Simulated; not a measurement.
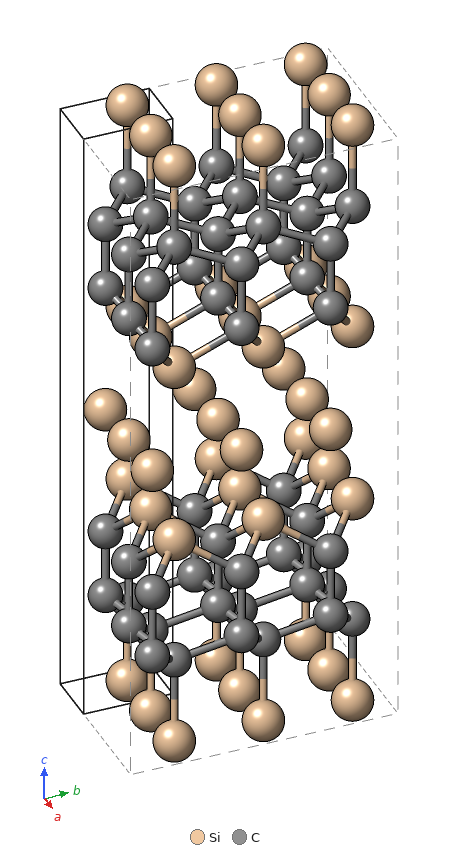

The structure above is drawn in ball-and-stick style and viewed slightly off an axis. The solid frame is a single conventional unit cell within a 3×3×1 block.

Si2C3, space group P-6m2 (No. 187), a = 2.77 Å, b = 2.77 Å, c = 13.91 Å, α = 90.00°, β = 90.00°, γ = 120.00°.

Level of theory and settings: DFT PBE, scalar-relativistic, plane waves, PAW, wavefunction cutoff 420 eV, the zone sampled with 18×18×4 points, Gaussian smearing of 0.1 eV, no spin polarisation.

Question: What is the band gap, if any?

Answer: No gap: in this calculation bands cross the Fermi level.

Question: What is the pressure at this volume?

Answer: The computed pressure is 0.0 GPa, close to zero.

The cell started as a structure type filled with these elements by a generator (whether the compound takes this form wasn't checked). Earlier steps of the study, as a rule a relaxation of our own, may have changed the cell and positions, so they can lie some per cent off the listed ones. It was the input of a calculation with the program.

The PBE single point behind this (10 atoms in its input) took 7.6 min of wall time on one thread of Intel Xeon at 2.5 GHz (Skylake/Cascade Lake), with a peak memory of 0.69 GiB. The host was shared, and the program was a development build.
